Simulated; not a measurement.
# Rb on Al(111): change of the work function, part 2 of 6

Wanted: Δφ(θ) for Rb/Al(111), starting from the hcp site.

Plane-wave DFT, PBE-D3(BJ), built-in PAW.

So far, work function, upper face (eV): step 2 (the clean slab) 4.00.

### Step 3. Adsorbate added, k-mesh 3×3×1, coverage 0.0625 ML

System of this step: Rb/Al(111). The cell holds 65 atoms: 64 Al and 1 Rb. Its edges and angles: a = 11.455 Å, b = 11.455 Å, c = 28.047 Å, α = 90.0°, β = 90.0°, γ = 60.0°. Vacuum lies along c.

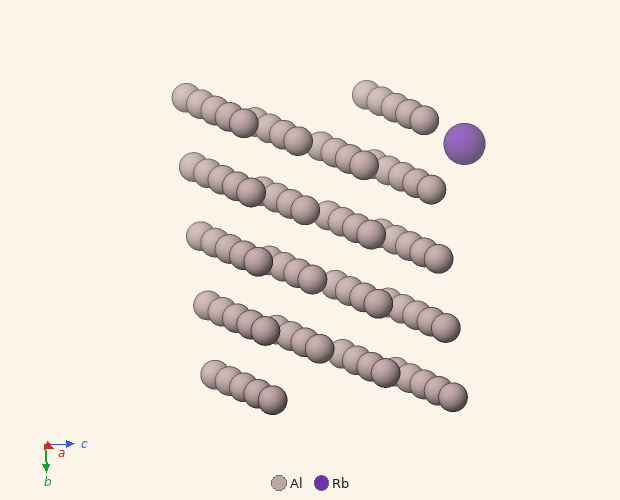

The cell of this step (aluminium light grey, rubidium purple). Some periodic images of atoms are drawn too.

The clean slab as it ended is repeated in the plane and the adsorbate is set on one face; the cell's size fixes the coverage, and the k-mesh shrinks with it to keep the sampling density about even. Adsorbate and upper layers relax, since the dipole depends on the height.

The input, input.yaml:

```yaml
crystal:
  lattice:
    - [11.4551298553, 0.0, 0.0]
    - [5.7275649276, 9.9204334583, 0.0]
    - [0.0, 0.0, 28.0472784142]
  atoms:
    - { symbol: Al, position: [0.0, 0.0, 0.3208867494] }
    - { symbol: Al, position: [0.0833333333, 0.0833333333, 0.4042555724] }
    - { symbol: Al, position: [0.1666666667, 0.1666666667, 0.4841018931] }
    - { symbol: Al, position: [0.0, 0.0, 0.5658800681] }
    - { symbol: Al, position: [0.0, 0.25, 0.3208867494] }
    - { symbol: Al, position: [0.0833333333, 0.3333333333, 0.4042555724] }
    - { symbol: Al, position: [0.1666666667, 0.4166666667, 0.4841018931] }
    - { symbol: Al, position: [0.0, 0.25, 0.5658800681] }
    - { symbol: Al, position: [0.0, 0.5, 0.3208867494] }
    - { symbol: Al, position: [0.0833333333, 0.5833333333, 0.4042555724] }
    - { symbol: Al, position: [0.1666666667, 0.6666666667, 0.4841018931] }
    - { symbol: Al, position: [0.0, 0.5, 0.5658800681] }
    - { symbol: Al, position: [0.0, 0.75, 0.3208867494] }
    - { symbol: Al, position: [0.0833333333, 0.8333333333, 0.4042555724] }
    - { symbol: Al, position: [0.1666666667, 0.9166666667, 0.4841018931] }
    - { symbol: Al, position: [0.0, 0.75, 0.5658800681] }
    - { symbol: Al, position: [0.25, 0.0, 0.3208867494] }
    - { symbol: Al, position: [0.3333333333, 0.0833333333, 0.4042555724] }
    - { symbol: Al, position: [0.4166666667, 0.1666666667, 0.4841018931] }
    - { symbol: Al, position: [0.25, 0.0, 0.5658800681] }
    - { symbol: Al, position: [0.25, 0.25, 0.3208867494] }
    - { symbol: Al, position: [0.3333333333, 0.3333333333, 0.4042555724] }
    - { symbol: Al, position: [0.4166666667, 0.4166666667, 0.4841018931] }
    - { symbol: Al, position: [0.25, 0.25, 0.5658800681] }
    - { symbol: Al, position: [0.25, 0.5, 0.3208867494] }
    - { symbol: Al, position: [0.3333333333, 0.5833333333, 0.4042555724] }
    - { symbol: Al, position: [0.4166666667, 0.6666666667, 0.4841018931] }
    - { symbol: Al, position: [0.25, 0.5, 0.5658800681] }
    - { symbol: Al, position: [0.25, 0.75, 0.3208867494] }
    - { symbol: Al, position: [0.3333333333, 0.8333333333, 0.4042555724] }
    - { symbol: Al, position: [0.4166666667, 0.9166666667, 0.4841018931] }
    - { symbol: Al, position: [0.25, 0.75, 0.5658800681] }
    - { symbol: Al, position: [0.5, 0.0, 0.3208867494] }
    - { symbol: Al, position: [0.5833333333, 0.0833333333, 0.4042555724] }
    - { symbol: Al, position: [0.6666666667, 0.1666666667, 0.4841018931] }
    - { symbol: Al, position: [0.5, 0.0, 0.5658800681] }
    - { symbol: Al, position: [0.5, 0.25, 0.3208867494] }
    - { symbol: Al, position: [0.5833333333, 0.3333333333, 0.4042555724] }
    - { symbol: Al, position: [0.6666666667, 0.4166666667, 0.4841018931] }
    - { symbol: Al, position: [0.5, 0.25, 0.5658800681] }
    - { symbol: Al, position: [0.5, 0.5, 0.3208867494] }
    - { symbol: Al, position: [0.5833333333, 0.5833333333, 0.4042555724] }
    - { symbol: Al, position: [0.6666666667, 0.6666666667, 0.4841018931] }
    - { symbol: Al, position: [0.5, 0.5, 0.5658800681] }
    - { symbol: Al, position: [0.5, 0.75, 0.3208867494] }
    - { symbol: Al, position: [0.5833333333, 0.8333333333, 0.4042555724] }
    - { symbol: Al, position: [0.6666666667, 0.9166666667, 0.4841018931] }
    - { symbol: Al, position: [0.5, 0.75, 0.5658800681] }
    - { symbol: Al, position: [0.75, 0.0, 0.3208867494] }
    - { symbol: Al, position: [0.8333333333, 0.0833333333, 0.4042555724] }
    - { symbol: Al, position: [0.9166666667, 0.1666666667, 0.4841018931] }
    - { symbol: Al, position: [0.75, 0.0, 0.5658800681] }
    - { symbol: Al, position: [0.75, 0.25, 0.3208867494] }
    - { symbol: Al, position: [0.8333333333, 0.3333333333, 0.4042555724] }
    - { symbol: Al, position: [0.9166666667, 0.4166666667, 0.4841018931] }
    - { symbol: Al, position: [0.75, 0.25, 0.5658800681] }
    - { symbol: Al, position: [0.75, 0.5, 0.3208867494] }
    - { symbol: Al, position: [0.8333333333, 0.5833333333, 0.4042555724] }
    - { symbol: Al, position: [0.9166666667, 0.6666666667, 0.4841018931] }
    - { symbol: Al, position: [0.75, 0.5, 0.5658800681] }
    - { symbol: Al, position: [0.75, 0.75, 0.3208867494] }
    - { symbol: Al, position: [0.8333333333, 0.8333333333, 0.4042555724] }
    - { symbol: Al, position: [0.9166666667, 0.9166666667, 0.4841018931] }
    - { symbol: Al, position: [0.75, 0.75, 0.5658800681] }
    - { symbol: Rb, position: [0.1666666667, 0.1666666667, 0.6791132506] }
kpoints:
  mp_grid: { grid: [3, 3, 1] }
hamiltonian:
  xc: pbe
  dispersion: d3bj
scf:
  occupations: { method: fermi_dirac, width: 0.1 }
  convergence: { dr2_threshold: 1.0e-08 }
efield:
  axis: 3
  dipole_correction: true
  ramp_position: 0.97
  ramp_width: 0.06
relax:
  f_tol: 0.02
  max_steps: 60
  constraints:
    - { sites: [0, 1, 4, 5, 8, 9, 12, 13, 16, 17, 20, 21, 24, 25, 28, 29, 32, 33, 36, 37, 40, 41, 44, 45, 48, 49, 52, 53, 56, 57, 60, 61] }
output:
  bader: true
  write_potential: true
  write_density: true
  volumetric_format: npy
```

The run is started by

```bash
$ dft run input.yaml --threads 4 --pin off --max-ram 6144MiB --backend cpu --events-out ev --progress --plain --runs-dir out
```

Numbers of over 12 decimals in the logs are rounded to 6 here.

Log:

```text
[...]
Crystal: 65 atoms, lattice volume = 3187.289 Å³
Basis set: ecut = 420 eV, 62367 PW (Γ), exchange–correlation on 160×160×384 points (8 copies of the dense FFT grid, shifted against one another)
Bands: 166, of which v1, the nominal top of the filled ones, is band 101 counted from 1 (100 counted from 0)
Symmetry: 6 space group operations
[...]
k-points: 3 of 9 (time reversal used)
[...]
SCF iter   1: F=—  HF=-37673.204150 eV  |F-HF|=—  |Δ(HF+E_count)|=         —  Δρ=1.21e-3  dr2=5.13e-1  ethr=1.77e-3  p=0.982 e·Å  D=5.57e-2 V/Å  ΔV_dip=-1.56 eV  dr2_dipole=1.96e-2  V_vac-E_F(+/−)=2.37/3.93 eV  ⟨swp⟩=19.0  Hψ=4400  notcnv=0  defer=9
[...]
SCF iter   8: F=-37673.182205 eV  HF=-37673.182205 eV  |F-HF|=1.12e-8  |Δ(HF+E_count)|=   5.15e-8  Δρ=2.38e-7  dr2=4.97e-9  ethr=4.98e-12  p=1.076 e·Å  D=6.11e-2 V/Å  ΔV_dip=-1.71 eV  dr2_dipole=1.89e-12  V_vac-E_F(+/−)=2.31/4.02 eV  ⟨swp⟩=11.0  Hψ=3556  notcnv=0
SCF 1 converged in 8 iterations: F = -37673.182205 eV  dr2 = 4.97e-9
[...]
relax step   1: F+E_penalty+E_count = -37673.18220513 eV  Δ(F+E_penalty+E_count) = +0.000e0 eV  max|allowed force component| = 8.908e-2 eV/Å  Δτ_max = 0.0000 Å  (8 SCF iters, accepted)
[...]
SCF iter   7: F=-37673.194153 eV  HF=-37673.194153 eV  |F-HF|=3.27e-9  |Δ(HF+E_count)|=   1.09e-7  Δρ=2.69e-7  dr2=8.54e-9  ethr=4.98e-12  p=1.059 e·Å  D=6.01e-2 V/Å  ΔV_dip=-1.69 eV  dr2_dipole=1.23e-9  V_vac-E_F(+/−)=2.34/4.02 eV  ⟨swp⟩=11.0  Hψ=3560  notcnv=0
SCF 2 converged in 7 iterations: F = -37673.194153 eV  dr2 = 8.54e-9
relax step   2: F+E_penalty+E_count = -37673.19415341 eV  Δ(F+E_penalty+E_count) = -1.195e-2 eV  max|allowed force component| = 6.753e-2 eV/Å  Δτ_max = 0.0371 Å  (7 SCF iters, accepted)
SCF iter   1: F=—  HF=-37673.195988 eV  |F-HF|=—  |Δ(HF+E_count)|=         —  Δρ=1.06e-4  dr2=1.30e-3  ethr=1.74e-5  p=1.059 e·Å  D=6.01e-2 V/Å  ΔV_dip=-1.69 eV  dr2_dipole=2.51e-4  V_vac-E_F(+/−)=2.34/4.02 eV  ⟨swp⟩=3.0  Hψ=1286  notcnv=0  defer=18
[...]
SCF iter   7: F=-37673.195890 eV  HF=-37673.195890 eV  |F-HF|=3.17e-9  |Δ(HF+E_count)|=   2.89e-8  Δρ=1.12e-7  dr2=1.32e-9  ethr=4.98e-12  p=1.045 e·Å  D=5.93e-2 V/Å  ΔV_dip=-1.66 eV  dr2_dipole=4.69e-12  V_vac-E_F(+/−)=2.36/4.03 eV  ⟨swp⟩=10.7  Hψ=3386  notcnv=0
SCF 3 converged in 7 iterations: F = -37673.195890 eV  dr2 = 1.32e-9
relax step   3: F+E_penalty+E_count = -37673.19589032 eV  Δ(F+E_penalty+E_count) = -1.737e-3 eV  max|allowed force component| = 2.319e-2 eV/Å  Δτ_max = 0.0308 Å  (7 SCF iters, accepted)
SCF iter   1: F=—  HF=-37673.196127 eV  |F-HF|=—  |Δ(HF+E_count)|=         —  Δρ=3.34e-5  dr2=1.02e-4  ethr=6.87e-7  p=1.045 e·Å  D=5.93e-2 V/Å  ΔV_dip=-1.66 eV  dr2_dipole=1.63e-5  V_vac-E_F(+/−)=2.36/4.03 eV  ⟨swp⟩=2.7  Hψ=1053  notcnv=0  defer=19
[...]
SCF iter   6: F=-37673.196044 eV  HF=-37673.196044 eV  |F-HF|=1.46e-10  |Δ(HF+E_count)|=   1.20e-8  Δρ=9.43e-8  dr2=1.38e-9  ethr=4.98e-12  p=1.039 e·Å  D=5.90e-2 V/Å  ΔV_dip=-1.66 eV  dr2_dipole=2.72e-10  V_vac-E_F(+/−)=2.37/4.02 eV  ⟨swp⟩=10.3  Hψ=3454  notcnv=0
SCF 4 converged in 6 iterations: F = -37673.196044 eV  dr2 = 1.38e-9
relax step   4: F+E_penalty+E_count = -37673.19604351 eV  Δ(F+E_penalty+E_count) = -1.532e-4 eV  max|allowed force component| = 2.104e-3 eV/Å  Δτ_max = 0.0125 Å  (6 SCF iters, accepted)
NSCF: frozen V_eff on 3 k-points
[...]
SCF converged after 6 iterations
Free energy (F): -37673.196044 eV
[...]
Internal energy: -37672.198355 eV  (E = F + TS)
E sigma→0 (E₀):  -37672.697199 eV
Entropy (-TS):   -0.997689 eV (-15.349 meV/atom)
Fermi energy:    0.649158 eV
Dipole field:    D = 0.059019 V/Å  (p = 1.039563 e·Å, saw-weighted, corrected)
Work function:   Φ+ = 2.3697 eV   Φ− = 4.0250 eV
[...]
--- Forces (eV/Å), atoms counted from 1 ---
  atom   1  Al     0.01074063     0.00620111     0.09761471
  atom   2  Al     0.00812355     0.00469013    -0.10106569
  atom   3  Al    -0.00000000     0.00000000     0.00009253
  atom   4  Al     0.00028823     0.00016641    -0.00021018
  atom   5  Al     0.00972973    -0.00561746     0.07197152
  atom   6  Al     0.00000000    -0.00938026    -0.10106569
  atom   7  Al     0.00059526    -0.00035038     0.00021022
  atom   8  Al     0.00064386    -0.00037173    -0.00210411
  atom   9  Al     0.00000000    -0.01240222     0.09761471
  atom  10  Al    -0.00118562    -0.00106098    -0.09963038
  atom  11  Al    -0.00006613     0.00003818    -0.00020199
  atom  12  Al     0.00000000    -0.00033282    -0.00021018
  atom  13  Al     0.00473918    -0.00273617     0.11099306
  atom  14  Al     0.00032603     0.00155726    -0.09963038
  atom  15  Al     0.00060106    -0.00034032     0.00021022
  atom  16  Al     0.00003421    -0.00001975    -0.00015180
  atom  17  Al    -0.00000000     0.01123493     0.07197152
  atom  18  Al    -0.00812355     0.00469013    -0.10106569
  atom  19  Al    -0.00000581     0.00069070     0.00021022
  atom  20  Al    -0.00000000     0.00074346    -0.00210411
  atom  21  Al    -0.00972973    -0.00561746     0.07197152
  atom  22  Al    -0.01611717    -0.00930525    -0.08652511
  atom  23  Al     0.00008803     0.00005082    -0.00001881
  atom  24  Al    -0.00064386    -0.00037173    -0.00210411
  atom  25  Al    -0.00064490    -0.00066254     0.10177161
  atom  26  Al    -0.00373406     0.00215586    -0.10495224
  atom  27  Al     0.00000000    -0.00010165    -0.00001881
  atom  28  Al     0.00017539     0.00004011     0.00017801
  atom  29  Al     0.00025133     0.00088977     0.10177161
  atom  30  Al    -0.00000000     0.01861051    -0.08652511
  atom  31  Al    -0.00060106    -0.00034032     0.00021022
  atom  32  Al     0.00005296    -0.00017195     0.00017801
  atom  33  Al    -0.01074063     0.00620111     0.09761471
  atom  34  Al    -0.00151164    -0.00049629    -0.09963038
  atom  35  Al     0.00000000    -0.00007636    -0.00020199
  atom  36  Al    -0.00028823     0.00016641    -0.00021018
  atom  37  Al    -0.00089623    -0.00022723     0.10177161
  atom  38  Al     0.00000000    -0.00431172    -0.10495224
  atom  39  Al    -0.00008803     0.00005082    -0.00001881
  atom  40  Al     0.00012243     0.00013184     0.00017801
[...]
atom  54  Al     0.01611717    -0.00930525    -0.08652511
  atom  55  Al    -0.00059526    -0.00035038     0.00021022
  atom  56  Al    -0.00012243     0.00013184     0.00017801
  atom  57  Al     0.00064490    -0.00066254     0.10177161
  atom  58  Al     0.00118562    -0.00106098    -0.09963038
  atom  59  Al    -0.00000000     0.00003080     0.00028768
  atom  60  Al    -0.00017539     0.00004011     0.00017801
  atom  61  Al    -0.00473918    -0.00273617     0.11099306
  atom  62  Al     0.00000000     0.00000000    -0.08294571
  atom  63  Al    -0.00002667    -0.00001540     0.00028768
  atom  64  Al    -0.00003421    -0.00001975    -0.00015180
  atom  65  Rb     0.00000000    -0.00000000     0.00046102
  max |Σ_I F_I| component: 1.23e-5 eV/Å
--- Band table (eV) ---
  k-point 0: bands = [... 97 lower, 0.8075, 0.8075, 0.8138, 0.9202, 0.9220, 0.9220, 0.9326, 0.9326, ... 61 higher]
  k-point 1: bands = [... 97 lower, 0.4386, 0.4432, 0.4499, 0.6438, 0.6493, 0.7951, 0.8707, 0.8713, ... 61 higher]
  k-point 2: bands = [... 97 lower, 0.5878, 0.5961, 0.6292, 0.6398, 0.6469, 0.6517, 0.6934, 0.6964, ... 61 higher]
--- Relaxed structure (4 steps of the walk, 4 accepted, 0 SCFs on fresh bases) ---
  F+E_penalty+E_count = -37673.19604351 eV   max|allowed force component| = 2.104e-3 eV/Å
  atoms:
    - { symbol: Al, position: [-3.088697389026809e-17, -3.0886973890268095e-17, 0.3208867494] }
    - { symbol: Al, position: [0.083333, 0.083333, 0.404256] }
    - { symbol: Al, position: [0.166667, 0.166667, 0.484081] }
    - { symbol: Al, position: [0.00014542, 0.00014542, 0.567333] }
    - { symbol: Al, position: [-4.163336342344337e-17, 0.250000, 0.3208867494] }
    - { symbol: Al, position: [0.083333, 0.333333, 0.404256] }
    - { symbol: Al, position: [0.166075, 0.417206, 0.484389] }
    - { symbol: Al, position: [-0.00195834, 0.250979, 0.565039] }
    - { symbol: Al, position: [-5.551115123125783e-17, 0.500000, 0.3208867494] }
    - { symbol: Al, position: [0.083333, 0.583333, 0.404256] }
    - { symbol: Al, position: [0.166743, 0.666629, 0.484284] }
    - { symbol: Al, position: [0.00014542, 0.499709, 0.567333] }
    - { symbol: Al, position: [-5.551115123125783e-17, 0.75, 0.3208867494] }
    - { symbol: Al, position: [0.083333, 0.833333, 0.404256] }
    - { symbol: Al, position: [0.166075, 0.916719, 0.484389] }
    - { symbol: Al, position: [3.6052232312677734e-5, 0.749982, 0.566344] }
    - { symbol: Al, position: [0.250000, -3.088697389036907e-17, 0.3208867494] }
    - { symbol: Al, position: [0.333333, 0.083333, 0.404256] }
    - { symbol: Al, position: [0.417206, 0.166075, 0.484389] }
    - { symbol: Al, position: [0.250979, -0.00195834, 0.565039] }
    - { symbol: Al, position: [0.25, 0.250000, 0.3208867494] }
    - { symbol: Al, position: [0.333333, 0.333333, 0.404256] }
    - { symbol: Al, position: [0.416522, 0.416522, 0.484221] }
    - { symbol: Al, position: [0.250979, 0.250979, 0.565039] }
    - { symbol: Al, position: [0.25, 0.500000, 0.3208867494] }
    - { symbol: Al, position: [0.333333, 0.583333, 0.404256] }
    - { symbol: Al, position: [0.416522, 0.666955, 0.484221] }
    - { symbol: Al, position: [0.249906, 0.500191, 0.566434] }
    - { symbol: Al, position: [0.250000, 0.75, 0.3208867494] }
    - { symbol: Al, position: [0.333333, 0.833333, 0.404256] }
    - { symbol: Al, position: [0.417206, 0.916719, 0.484389] }
    - { symbol: Al, position: [0.249906, 0.749903, 0.566434] }
    - { symbol: Al, position: [0.500000, -3.088697389036907e-17, 0.3208867494] }
    - { symbol: Al, position: [0.583333, 0.083333, 0.404256] }
    - { symbol: Al, position: [0.666629, 0.166743, 0.484284] }
    - { symbol: Al, position: [0.499709, 0.00014542, 0.567333] }
    - { symbol: Al, position: [0.500000, 0.250000, 0.3208867494] }
    - { symbol: Al, position: [0.583333, 0.333333, 0.404256] }
    - { symbol: Al, position: [0.666955, 0.416522, 0.484221] }
    - { symbol: Al, position: [0.500191, 0.249906, 0.566434] }
[...]
- { symbol: Al, position: [0.750000, 0.250000, 0.3208867494] }
    - { symbol: Al, position: [0.833333, 0.333333, 0.404256] }
    - { symbol: Al, position: [0.916719, 0.417206, 0.484389] }
    - { symbol: Al, position: [0.749903, 0.249906, 0.566434] }
    - { symbol: Al, position: [0.75, 0.500000, 0.3208867494] }
    - { symbol: Al, position: [0.833333, 0.583333, 0.404256] }
    - { symbol: Al, position: [0.916789, 0.666423, 0.484443] }
    - { symbol: Al, position: [0.749903, 0.500191, 0.566434] }
    - { symbol: Al, position: [0.750000, 0.75, 0.3208867494] }
    - { symbol: Al, position: [0.833333, 0.833333, 0.404256] }
    - { symbol: Al, position: [0.916789, 0.916789, 0.484443] }
    - { symbol: Al, position: [0.749982, 0.749982, 0.566344] }
    - { symbol: Rb, position: [0.166667, 0.166667, 0.676247] }
--- Bader charges: 65 sites ---
  site symbol  charge [e]  shift [e]
     0     Al      0.0226     0.0000
     1     Al     -0.0196     0.0000
     2     Al     -0.0021     0.0000
     3     Al     -0.0209     0.0000
     4     Al      0.0182     0.0000
     5     Al     -0.0196     0.0000
     6     Al     -0.0127     0.0000
     7     Al     -0.1120     0.0000
     8     Al      0.0227     0.0000
     9     Al     -0.0238     0.0000
    10     Al     -0.0232     0.0000
    11     Al     -0.0209     0.0000
    12     Al      0.0230     0.0000
    13     Al     -0.0238     0.0000
    14     Al     -0.0127     0.0000
    15     Al     -0.0013     0.0000
    16     Al      0.0182     0.0000
    17     Al     -0.0196     0.0000
    18     Al     -0.0127     0.0000
    19     Al     -0.1119     0.0000
    20     Al      0.0182     0.0000
    21     Al     -0.0240     0.0000
    22     Al     -0.0191     0.0000
    23     Al     -0.1120     0.0000
    24     Al      0.0239     0.0000
    25     Al     -0.0281     0.0000
    26     Al     -0.0191     0.0000
    27     Al     -0.0069     0.0000
    28     Al      0.0239     0.0000
    29     Al     -0.0240     0.0000
    30     Al     -0.0127     0.0000
    31     Al     -0.0069     0.0000
    32     Al      0.0226     0.0000
    33     Al     -0.0238     0.0000
    34     Al     -0.0232     0.0000
    35     Al     -0.0209     0.0000
    36     Al      0.0239     0.0000
    37     Al     -0.0281     0.0000
    38     Al     -0.0191     0.0000
    39     Al     -0.0069     0.0000
[...]
53     Al     -0.0240     0.0000
    54     Al     -0.0127     0.0000
    55     Al     -0.0069     0.0000
    56     Al      0.0238     0.0000
    57     Al     -0.0238     0.0000
    58     Al     -0.0250     0.0000
    59     Al     -0.0069     0.0000
    60     Al      0.0230     0.0000
    61     Al     -0.0291     0.0000
    62     Al     -0.0250     0.0000
    63     Al     -0.0013     0.0000
    64     Rb      0.7496     0.0000
  estimated error of the sums over rays = 3.4e-4 e
```

Wall time 3.4 min (4 threads of Intel Xeon 6975P-C (Granite Rapids), shared host); peak memory 5.3 GiB.

Step by step:

```csv
step,energy less that of the first step (eV),largest force component (eV/Å)
1,0.0000,0.0891
2,-0.0119,0.0675
3,-0.0137,0.0232
4,-0.0138,0.0021
```

The run keeps the 6 symmetry operations that it works with, so distortions that break them were not tested.

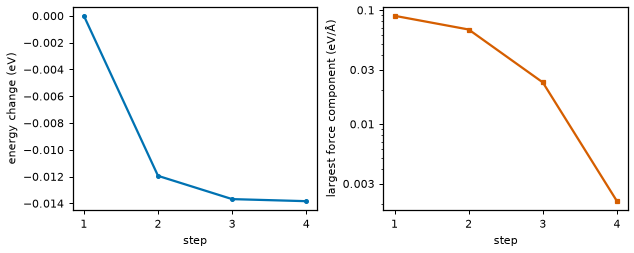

Energy and largest force along the relaxation.

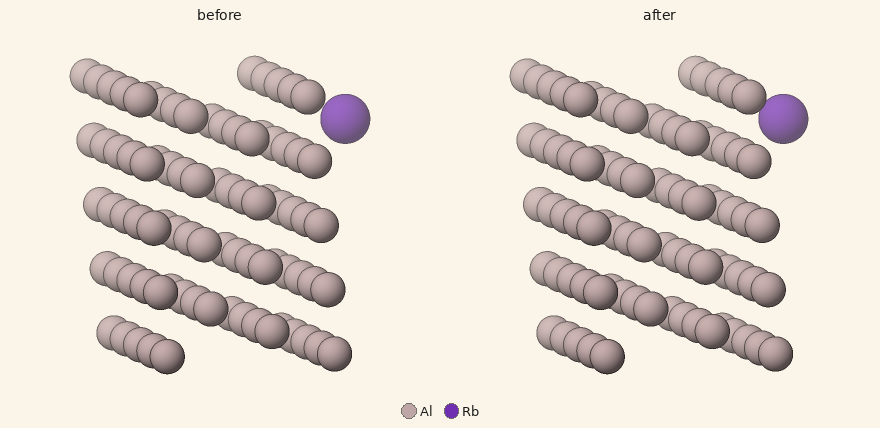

The structure before and after the relaxation, drawn at the same scale.

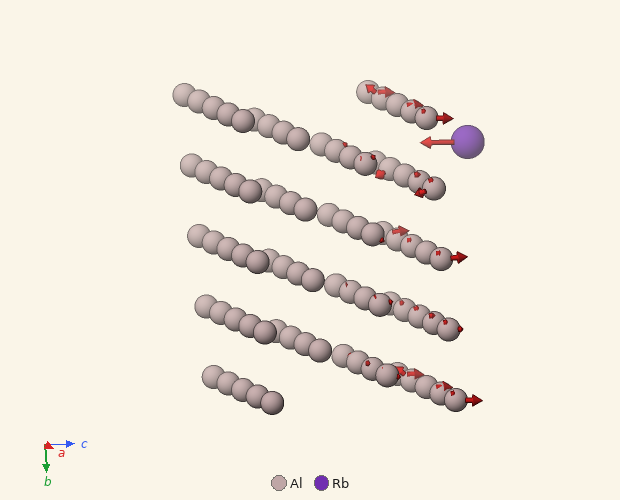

Displacements in the relaxation, exaggerated; the longest in the cell stands for 0.08 Å. Some periodic images of atoms are drawn too.

The atoms that moved most (Å):

```csv
atom,dx,dy,dz,length
Rb65,0.000,0.000,-0.080,0.080
Al12,0.000,-0.003,0.041,0.041
Al36,-0.002,0.001,0.041,0.041
Al4,0.002,0.001,0.041,0.041
Al8,-0.017,0.010,-0.024,0.031
Al20,0.000,-0.019,-0.024,0.031
Al24,0.017,0.010,-0.024,0.031
Al56,-0.002,-0.001,0.016,0.016
```

This step gave:

| Item | Value |
| --- | --- |
| energy at zero smearing | -37672.6972 eV |
| work function, upper face | 2.370 eV |
| work function, lower face | 4.025 eV |
| dipole along the normal | 1.040 e·Å |
| step between the vacuum levels | -1.655 eV |

Running mean over 2.338 Å of the planar mean; the ramp of the sawtooth is left out. Electron's electrostatic potential energy less the Fermi level against z:

```csv
z (Å),electron's electrostatic potential energy less the Fermi level (eV)
4,4.02
6,3.93
8,-1.36
10,-4.58
12,-4.93
14,-4.71
16,-4.31
18,1.93
20,1.89
22,2.37
24,2.37
```

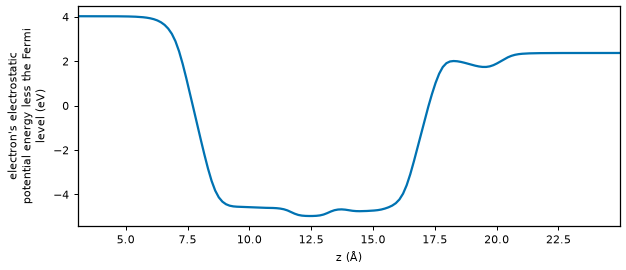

Electron's electrostatic potential energy less the Fermi level, plotted against z.

The relaxation took 4 steps and lowered the energy by 0.014 eV; the largest force on the free atoms ends at 0.0021 eV/Å.

The covered face has 2.37 eV, -1.63 eV against the clean one; the bare back face has moved by +0.04 eV, a measure of how thin the slab is.

[end of part 2 of 6]

[Logs are printed without paths, hosts, clocks, repeated set-up lines and the standing remarks that a program may print on its own settings, such as how far it seeks lower states.]

[Hosts, paths, dates, database ids (printed as entryN), source tags and the programs' standing remarks are cut or masked in the printed files.]

[Maps of the electrostatic potential energy from the program leave out the sawtooth potential of an applied field or a dipole correction, so their vacuum need not be flat; planar profiles and work functions include it.]
